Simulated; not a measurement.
Run report: Si5C, geometry relaxation (part 1 of 2)

The run: geometry relaxation of Si5C (P-6m2, 6 atoms in the cell). Method and program: DFT PBE, scalar-relativistic, plane waves, PAW, no spin polarisation.

The structure was made by a generator, so it may or may not be a known phase.

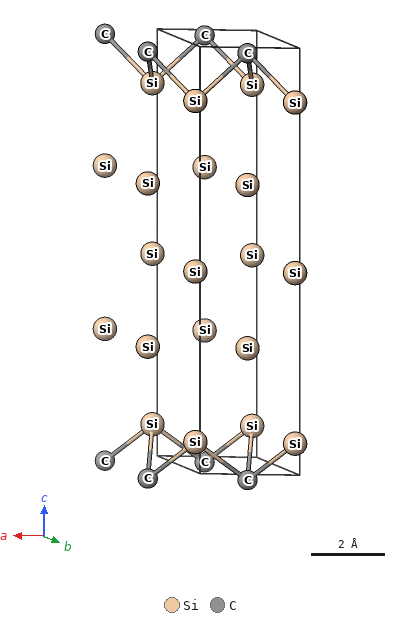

Figure 1. The starting structure (ball-and-stick view of the cell of the calculation, repeated 2 × 2 × 1, seen at an oblique angle). An atom can appear more than once, as a periodic image.

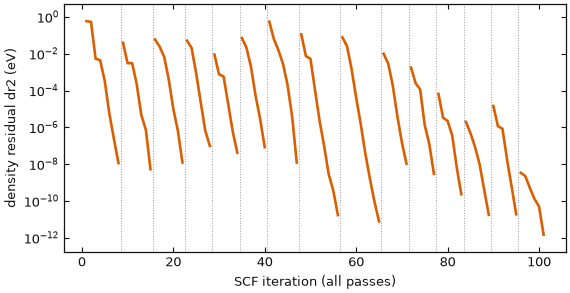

Figure 2. Convergence of the self-consistent field: density residual dr2 against the SCF iteration. The dotted lines part the SCF passes of the relaxation: geometry steps, rejected trials and re-solves on a re-selected basis. The 15 passes take 6 to 9 iterations each, 101 in all.

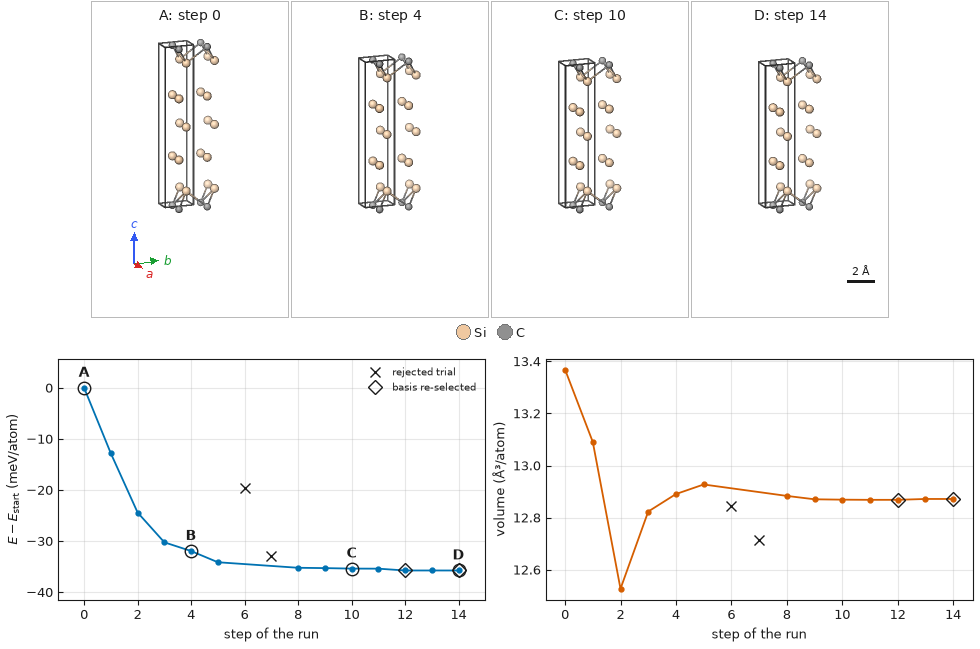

Figure 3. Frames of the relaxation (ball-and-stick view of the cell of the calculation, repeated 2 × 2 × 1, seen slightly off an axis) above the curves, on which the letters mark them (the first geometry is step 0 here and step 1 in the log).

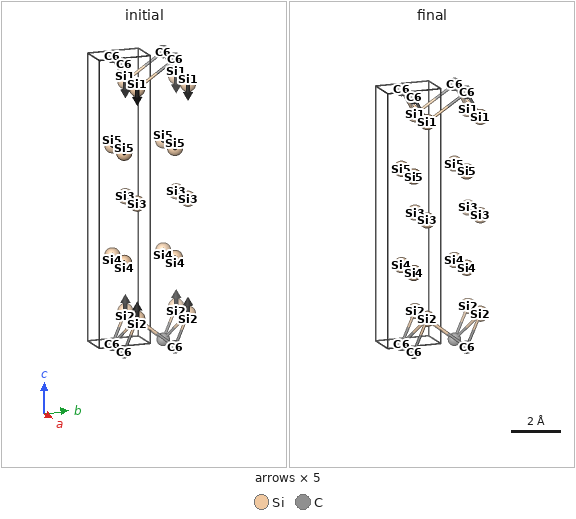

Figure 4. Before (left) and after (right) the relaxation, at one scale (ball-and-stick view of the cell of the calculation, repeated 2 × 2 × 1, seen slightly off an axis). The black arrows give the displacements (without the part carried along by the change of the cell), magnified 5 times. Over 12 geometry steps the energy falls by 35.7 meV per atom. Largest force component: 0.073 eV/Å at the start, 0.00018 eV/Å at the end. Pressure: 0.14 GPa at the start and 0.00 GPa at the end. The line search rejected the trial steps at points 6, 7 (counted from 0) and went back. 1 further SCF at an unchanged geometry re-selected the plane-wave basis for the new cell. The largest moves relative to the cell, 0.14 Å, are those of Si1 and Si2. C stays in place. Cell: a = b 2.771 → 2.890 Å (+4.3 %), c 12.060 → 10.681 Å (−11.4 %). Volume −3.7 %. Among the contacts that change: Si1–C6 2.006 → 2.065 Å, Si1–Si2 2.421 → 2.433 Å. Among the angles that change: Si1–C6–Si2 74.2° → 72.2°. The space group stays P-6m2 (No. 187). The energy change given includes the shifts at the re-selections in mid-walk, which come without any move. A last SCF at the same geometry on a re-selected plane-wave basis shifts the energy by next to nothing (0.0 meV per atom). (Atoms are counted from 1 in the order of the input.)

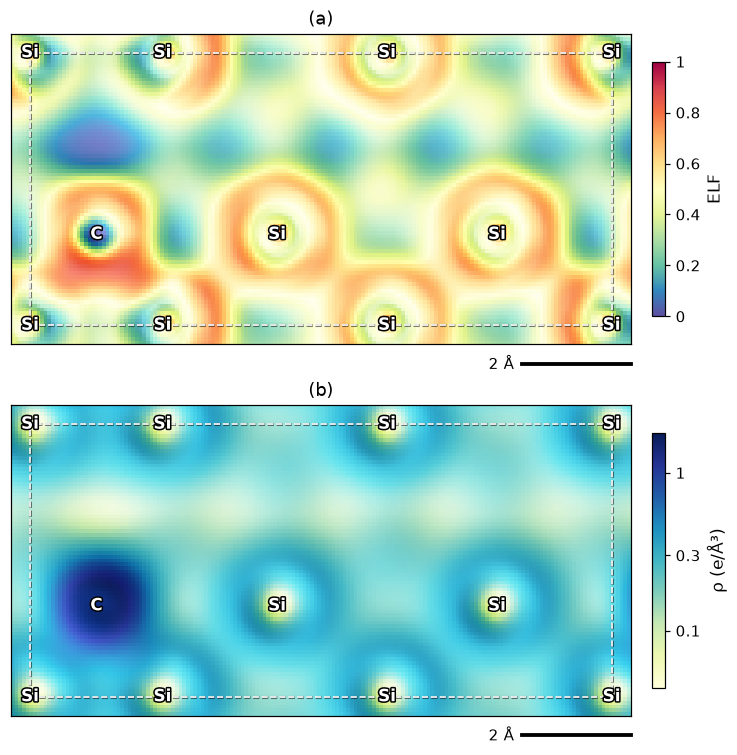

Figure 5. (a) electron localisation function; (b) valence electron density on the (110) plane of the conventional cell. Si–Si (2.43 Å): ρ at the midpoint is about 0.36 e/Å³, a local maximum along the line; the ELF is about 0.35 at the midpoint. Away from the nuclei the density in this plane falls to 0.09 e/Å³ at its lowest. The plotted fields are those of the smooth pseudo-waves, so they aren't physical inside the PAW spheres.

The input and output of the run follow.

## Input file
```yaml
crystal:
  lattice:
    - [2.7712274392, 0.0, 0.0]
    - [-1.3856137196, 2.3999533621, 0.0]
    - [0.0, 0.0, 12.0602525983]
  atoms:
    - { symbol: Si, position: [0.3333333333, 0.6666666667, 0.899644559] }
    - { symbol: Si, position: [0.3333333333, 0.6666666667, 0.100355441] }
    - { symbol: Si, position: [0.3333333333, 0.6666666667, 0.5] }
    - { symbol: Si, position: [0.6666666667, 0.3333333333, 0.3087497425] }
    - { symbol: Si, position: [0.6666666667, 0.3333333333, 0.6912502575] }
    - { symbol: C, position: [0.6666666667, 0.3333333333, 0.0] }
basis:
  ecutwfc: 420
kpoints:
  mp_grid: { grid: [18, 18, 4] }
hamiltonian:
  xc: pbe
scf:
  occupations: { method: gaussian, width: 0.1 }
output:
  forces: true
  stress: true
  eigenvalues: true
  write_density: true
  write_potential: true
  elf: true
  volumetric_format: npy
relax:
  adjacent_minimum: "off"
  f_tol: 0.01
  max_steps: 80
  cell: { stress_tol: 0.05 }
```

Command:
```bash
dft run input.yaml --threads 1 --pin off --max-ram 2560MiB --backend cpu --events-out ev --progress --plain --runs-dir out
```

## Log
```
Engine: dft, x86_64-unknown-linux-gnu
Pseudopotentials: kind: paw
Pseudopotential: Si, paw, valence charge 4, recommended cutoff 420 eV (normal), Si.paw
Pseudopotential: C, paw, valence charge 4, recommended cutoff 420 eV (normal), C.paw
Functional definition: PBE
  parameter kappa = 0.804
  parameter beta = 0.06672455060314922
  exchange = pbe_x(kappa = kappa, mu = beta*pi^2/3)
  correlation = pbe_c(beta = beta)
Crystal: 6 atoms, lattice volume = 80.211 Å³
Basis set: ecut = 420 eV, 1589 PW (Γ), exchange–correlation on 40×40×162 points (8 copies of the dense FFT grid, shifted against one another)
Bands: 18, of which v1, the nominal top of the filled ones, is band 12 counted from 1 (11 counted from 0)
Symmetry: 12 space group operations
Space group: P-6m2 (ITA 187), of the structure as read, at distance tolerance 4.3e-5 Å
k-points: 111 of 1296 (time reversal used)
Non-local potential: Si, projectors of the file, l = 0: 2, l = 1: 2, l = 2: 2
Non-local potential: C, projectors of the file, l = 0: 2, l = 1: 2, l = 2: 1
PAW form: soft (Blöchl's): semilocal exchange-correlation on the pseudo side does not see the compensation charge
PAW one-centre angular grid: Si, 110 points (default); XC on 64 Gauss nodes
PAW one-centre angular grid: C, 110 points (default); XC on 64 Gauss nodes
Initial density: superposition of atomic densities (neutral atoms: chi_scale 0, normalization atom), corrected by the library's trained network
Initial wavefunctions: pseudopotential atomic-orbital guess
Functional: x = pbe(κ = 0.804, μ = 0.2195149727645171), c = pbe(β = 0.06672455060314922)
SCF iter   1: F=—  HF=-3425.987677 eV  |F-HF|=—  |Δ(HF+E_count)|=         —  Δρ=6.59e-3  dr2=5.90e-1  ethr=1.77e-3  ⟨swp⟩=6.3  Hψ=12277  notcnv=0  defer=1
preconditioner: auto → none  [metal: Δε(μ)=0.030 eV  Ē_g=9.165 eV  σ=0.100 eV  W_gap=0.17  n_scr=8 (ndim 8)  ℏωp=20.3 eV  f_vac=0.000  D(μ)=1.84/eV (n_scr^D=6)  sad-step TF]
SCF iter   2: F=—  HF=-3425.983466 eV  |F-HF|=—  |Δ(HF+E_count)|=   4.21e-3  Δρ=5.74e-3  dr2=5.38e-1  ethr=1.77e-3  ⟨swp⟩=1.0  Hψ=2886  notcnv=0  defer=1
SCF iter   3: F=—  HF=-3425.947026 eV  |F-HF|=—  |Δ(HF+E_count)|=   3.64e-2  Δρ=1.79e-3  dr2=5.41e-3  ethr=1.77e-3  ⟨swp⟩=2.0  Hψ=2306  notcnv=0  defer=2
SCF iter   4: F=—  HF=-3425.946417 eV  |F-HF|=—  |Δ(HF+E_count)|=   6.09e-4  Δρ=8.54e-4  dr2=4.42e-3  ethr=2.26e-5  ⟨swp⟩=2.3  Hψ=3786  notcnv=0  defer=58
SCF iter   5: F=—  HF=-3425.946123 eV  |F-HF|=—  |Δ(HF+E_count)|=   2.93e-4  Δρ=3.68e-4  dr2=3.36e-4  ethr=1.84e-5  ⟨swp⟩=1.8  Hψ=2084  notcnv=0  defer=58
SCF iter   6: F=—  HF=-3425.946114 eV  |F-HF|=—  |Δ(HF+E_count)|=   9.53e-6  Δρ=1.31e-4  dr2=5.83e-6  ethr=1.40e-6  ⟨swp⟩=2.1  Hψ=2504  notcnv=0  defer=58
SCF iter   7: F=—  HF=-3425.946158 eV  |F-HF|=—  |Δ(HF+E_count)|=   4.42e-5  Δρ=2.70e-5  dr2=2.43e-7  ethr=2.43e-8  ⟨swp⟩=2.3  Hψ=3150  notcnv=0  defer=60
SCF iter   8: F=-3425.946158 eV  HF=-3425.946158 eV  |F-HF|=2.90e-9  |Δ(HF+E_count)|=   2.01e-7  Δρ=4.96e-6  dr2=1.14e-8  ethr=4.17e-10  ⟨swp⟩=11.7  Hψ=13769  notcnv=0
SCF 1 converged in 8 iterations: F = -3425.946158 eV  dr2 = 1.14e-8
  greatest PAW one-centre occupation: 0.685 electrons in one spin orbital (limit 2), on the Si atom at site 4 (counted from 0), in its partial waves of l = 0
relax step   1: F+E_penalty+E_count = -3425.94615820 eV  Δ(F+E_penalty+E_count) = +0.000e0 eV  max|allowed force component| = 7.251e-2 eV/Å  Δτ_max = 0.0000 Å  P = +0.139 GPa  Ω = 80.211 Å³  (8 SCF iters, dr2 threshold 1.00e-7 eV, accepted)
Crystal: 6 atoms, lattice volume = 78.544 Å³
Basis set: ecut = 420 eV, 1539 PW (Γ), exchange–correlation on 40×40×162 points (8 copies of the dense FFT grid, shifted against one another)
Initial density: handed on by an earlier stage of this run
Initial wavefunctions: those handed on with the density
iter 1 solved again at ethr=1.77e-4 eV; its pass at ethr=3.10e-3 eV (dr2=4.25e-2 eV) is discarded
SCF iter   1: F=—  HF=-3426.030290 eV  |F-HF|=—  |Δ(HF+E_count)|=         —  Δρ=4.37e-3  dr2=3.96e-2  ethr=1.77e-4  ⟨swp⟩=1.0  Hψ=14122  notcnv=0
preconditioner: auto → none  [metal: Δε(μ)=0.026 eV  Ē_g=9.100 eV  σ=0.100 eV  W_gap=0.15  n_scr=8 (ndim 8)  ℏωp=20.5 eV  f_vac=0.000  D(μ)=2.76/eV (n_scr^D=8)]
SCF iter   2: F=—  HF=-3426.023533 eV  |F-HF|=—  |Δ(HF+E_count)|=   6.76e-3  Δρ=1.67e-3  dr2=3.05e-3  ethr=1.65e-4  ⟨swp⟩=2.0  Hψ=2517  notcnv=0
SCF iter   3: F=—  HF=-3426.023403 eV  |F-HF|=—  |Δ(HF+E_count)|=   1.30e-4  Δρ=6.87e-4  dr2=3.07e-3  ethr=1.27e-5  ⟨swp⟩=2.1  Hψ=2581  notcnv=0
SCF iter   4: F=—  HF=-3426.023182 eV  |F-HF|=—  |Δ(HF+E_count)|=   2.22e-4  Δρ=3.72e-4  dr2=2.19e-4  ethr=1.27e-5  ⟨swp⟩=1.4  Hψ=2111  notcnv=0
SCF iter   5: F=—  HF=-3426.023189 eV  |F-HF|=—  |Δ(HF+E_count)|=   7.66e-6  Δρ=9.61e-5  dr2=4.70e-6  ethr=9.13e-7  ⟨swp⟩=1.1  Hψ=2029  notcnv=0
SCF iter   6: F=—  HF=-3426.023190 eV  |F-HF|=—  |Δ(HF+E_count)|=   6.99e-7  Δρ=2.11e-5  dr2=7.30e-7  ethr=2.50e-9  ⟨swp⟩=11.0  Hψ=15575  notcnv=0
SCF iter   7: F=-3426.023190 eV  HF=-3426.023190 eV  |F-HF|=2.12e-9  |Δ(HF+E_count)|=   5.44e-8  Δρ=2.79e-6  dr2=5.31e-9  ethr=2.50e-9  ⟨swp⟩=8.3  Hψ=11177  notcnv=0
the search or the solves at the SCF's close seem to have found levels that the self-consistency loop had missed (the run counts 3). By its estimate they hold under 1e-12 electrons; where the run keeps them, the occupations were computed again with them
SCF 2 converged in 7 iterations: F = -3426.023190 eV  dr2 = 5.31e-9
[... from here on the iterations of each SCF are left out, up to the last one ...]
relax step   2: F+E_penalty+E_count = -3426.02318997 eV  Δ(F+E_penalty+E_count) = -7.703e-2 eV  max|allowed force component| = 5.256e-1 eV/Å  Δτ_max = 0.0399 Å  P = +0.698 GPa  Ω = 78.544 Å³  energy of the carried Pulay correction = +9.292e-4 eV  (7 SCF iters, dr2 threshold 6.00e-7 eV, accepted)
Crystal: 6 atoms, lattice volume = 75.163 Å³
Basis set: ecut = 420 eV, 1477 PW (Γ), exchange–correlation on 40×40×162 points (8 copies of the dense FFT grid, shifted against one another)
eigensolver tolerance schedule calibrated: the retry pair's looser diagonalisation under-reported the residual by θ = 0.15 (0.13/decade); ethr = c·dr2/N_el runs at the constant in force after the calibration composes with the one it found (an armed cap, an earlier calibration), c = 5.9e-2
preconditioner: auto → none  [metal: Δε(μ)=0.043 eV  Ē_g=9.186 eV  σ=0.100 eV  W_gap=0.23  n_scr=6 (ndim 8)  ℏωp=21.0 eV  f_vac=0.000  D(μ)=2.21/eV (n_scr^D=8)]
the search or the solves at the SCF's close seem to have found levels that the self-consistency loop had missed (the run counts 2). By its estimate they hold under 1e-12 electrons; where the run keeps them, the occupations were computed again with them
SCF 3 converged in 7 iterations: F = -3426.092591 eV  dr2 = 1.23e-8
relax step   3: F+E_penalty+E_count = -3426.09259057 eV  Δ(F+E_penalty+E_count) = -6.940e-2 eV  max|allowed force component| = 3.901e-1 eV/Å  Δτ_max = 0.0904 Å  P = +3.201 GPa  Ω = 75.163 Å³  energy of the carried Pulay correction = +2.877e-3 eV  (7 SCF iters, dr2 threshold 6.00e-7 eV, accepted)
Crystal: 6 atoms, lattice volume = 76.941 Å³
Basis set: ecut = 420 eV, 1501 PW (Γ), exchange–correlation on 40×40×162 points (8 copies of the dense FFT grid, shifted against one another)
preconditioner: auto → none  [metal: Δε(μ)=0.006 eV  Ē_g=9.082 eV  σ=0.100 eV  W_gap=0.03  n_scr=6 (ndim 8)  ℏωp=20.7 eV  f_vac=0.000  D(μ)=2.54/eV (n_scr^D=8)]
SCF 4 converged in 6 iterations: F = -3426.127574 eV  dr2 = 9.72e-8
relax step   4: F+E_penalty+E_count = -3426.12757394 eV  Δ(F+E_penalty+E_count) = -3.498e-2 eV  max|allowed force component| = 1.776e-1 eV/Å  Δτ_max = 0.0486 Å  P = +1.024 GPa  Ω = 76.941 Å³  energy of the carried Pulay correction = +1.842e-3 eV  (6 SCF iters, dr2 threshold 6.00e-7 eV, accepted)
Crystal: 6 atoms, lattice volume = 77.344 Å³
Basis set: ecut = 420 eV, 1513 PW (Γ), exchange–correlation on 40×40×162 points (8 copies of the dense FFT grid, shifted against one another)
preconditioner: auto → none  [metal: Δε(μ)=0.004 eV  Ē_g=9.024 eV  σ=0.100 eV  W_gap=0.02  n_scr=6 (ndim 8)  ℏωp=20.7 eV  f_vac=0.000  D(μ)=2.46/eV (n_scr^D=8)]
SCF 5 converged in 6 iterations: F = -3426.137797 eV  dr2 = 4.16e-8
relax step   5: F+E_penalty+E_count = -3426.13779683 eV  Δ(F+E_penalty+E_count) = -1.022e-2 eV  max|allowed force component| = 1.752e-1 eV/Å  Δτ_max = 0.0154 Å  P = +0.309 GPa  Ω = 77.344 Å³  energy of the carried Pulay correction = +1.611e-3 eV  (6 SCF iters, dr2 threshold 6.00e-7 eV, accepted)
Crystal: 6 atoms, lattice volume = 77.564 Å³
Basis set: ecut = 420 eV, 1525 PW (Γ), exchange–correlation on 40×40×162 points (8 copies of the dense FFT grid, shifted against one another)
preconditioner: auto → none  [metal: Δε(μ)=0.011 eV  Ē_g=8.956 eV  σ=0.100 eV  W_gap=0.06  n_scr=6 (ndim 8)  ℏωp=20.7 eV  f_vac=0.000  D(μ)=1.99/eV (n_scr^D=6)]
SCF 6 converged in 6 iterations: F = -3426.150952 eV  dr2 = 8.35e-8
relax step   6: F+E_penalty+E_count = -3426.15095194 eV  Δ(F+E_penalty+E_count) = -1.316e-2 eV  max|allowed force component| = 1.035e-1 eV/Å  Δτ_max = 0.0325 Å  P = -0.495 GPa  Ω = 77.564 Å³  energy of the carried Pulay correction = +1.485e-3 eV  (6 SCF iters, dr2 threshold 6.00e-7 eV, accepted)
Crystal: 6 atoms, lattice volume = 77.073 Å³
Basis set: ecut = 420 eV, 1499 PW (Γ), exchange–correlation on 40×40×162 points (8 copies of the dense FFT grid, shifted against one another)
preconditioner: auto → none  [metal: Δε(μ)=0.012 eV  Ē_g=8.895 eV  σ=0.100 eV  W_gap=0.07  n_scr=6 (ndim 8)  ℏωp=20.7 eV  f_vac=0.000  D(μ)=2.80/eV (n_scr^D=26)]
the search or the solves at the SCF's close seem to have found levels that the self-consistency loop had missed (the run counts 3). By its estimate they hold under 1e-12 electrons; where the run keeps them, the occupations were computed again with them
SCF 7 converged in 7 iterations: F = -3426.063293 eV  dr2 = 1.22e-8
relax step   7: F+E_penalty+E_count = -3426.06329279 eV  Δ(F+E_penalty+E_count) = +8.766e-2 eV  max|allowed force component| = 1.849e-1 eV/Å  Δτ_max = 0.1136 Å  P = +0.582 GPa  Ω = 77.073 Å³  energy of the carried Pulay correction = +1.766e-3 eV  (7 SCF iters, dr2 threshold 6.00e-7 eV, rejected (line search))
Crystal: 6 atoms, lattice volume = 76.283 Å³
Basis set: ecut = 420 eV, 1475 PW (Γ), exchange–correlation on 40×40×162 points (8 copies of the dense FFT grid, shifted against one another)
preconditioner: auto → none  [metal: Δε(μ)=0.011 eV  Ē_g=9.057 eV  σ=0.100 eV  W_gap=0.06  n_scr=6 (ndim 8)  ℏωp=20.8 eV  f_vac=0.000  D(μ)=1.62/eV (n_scr^D=6)]
SCF 8 converged in 9 iterations: F = -3426.143722 eV  dr2 = 1.72e-11
relax step   8: F+E_penalty+E_count = -3426.14372167 eV  Δ(F+E_penalty+E_count) = +7.230e-3 eV  max|allowed force component| = 9.419e-2 eV/Å  Δτ_max = 0.0707 Å  P = +1.388 GPa  Ω = 76.283 Å³  energy of the carried Pulay correction = +2.222e-3 eV  (9 SCF iters, rejected (line search))
Crystal: 6 atoms, lattice volume = 77.301 Å³
Basis set: ecut = 420 eV, 1523 PW (Γ), exchange–correlation on 40×40×162 points (8 copies of the dense FFT grid, shifted against one another)
preconditioner: auto → none  [metal: Δε(μ)=0.012 eV  Ē_g=8.994 eV  σ=0.100 eV  W_gap=0.07  n_scr=6 (ndim 8)  ℏωp=20.7 eV  f_vac=0.000  D(μ)=2.00/eV (n_scr^D=6)]
the search or the solves at the SCF's close seem to have found levels that the self-consistency loop had missed (the run counts 1). By its estimate they hold under 1e-12 electrons; where the run keeps them, the occupations were computed again with them
SCF 9 converged in 9 iterations: F = -3426.157457 eV  dr2 = 7.77e-12
relax step   9: F+E_penalty+E_count = -3426.15745723 eV  Δ(F+E_penalty+E_count) = -6.505e-3 eV  max|allowed force component| = 3.552e-2 eV/Å  Δτ_max = 0.0311 Å  P = -0.166 GPa  Ω = 77.301 Å³  energy of the carried Pulay correction = +1.635e-3 eV  (9 SCF iters, accepted)
Crystal: 6 atoms, lattice volume = 77.224 Å³
Basis set: ecut = 420 eV, 1511 PW (Γ), exchange–correlation on 40×40×162 points (8 copies of the dense FFT grid, shifted against one another)
preconditioner: auto → none  [metal: Δε(μ)=0.006 eV  Ē_g=8.978 eV  σ=0.100 eV  W_gap=0.03  n_scr=6 (ndim 8)  ℏωp=20.7 eV  f_vac=0.000  D(μ)=1.99/eV (n_scr^D=6)]
SCF 10 converged in 6 iterations: F = -3426.157845 eV  dr2 = 1.06e-8
relax step  10: F+E_penalty+E_count = -3426.15784470 eV  Δ(F+E_penalty+E_count) = -3.875e-4 eV  max|allowed force component| = 9.424e-3 eV/Å  Δτ_max = 0.0160 Å  P = -0.005 GPa  Ω = 77.224 Å³  energy of the carried Pulay correction = +1.680e-3 eV  (6 SCF iters, dr2 threshold 6.00e-7 eV, accepted)
```

Cost: the PBE cell relaxation behind this (6 atoms in its input) took 8.1 min of wall time on one thread of Intel Xeon at 2.5 GHz (Skylake/Cascade Lake), with a peak memory of 0.46 GiB. The host was shared with other jobs. The program was a development build.
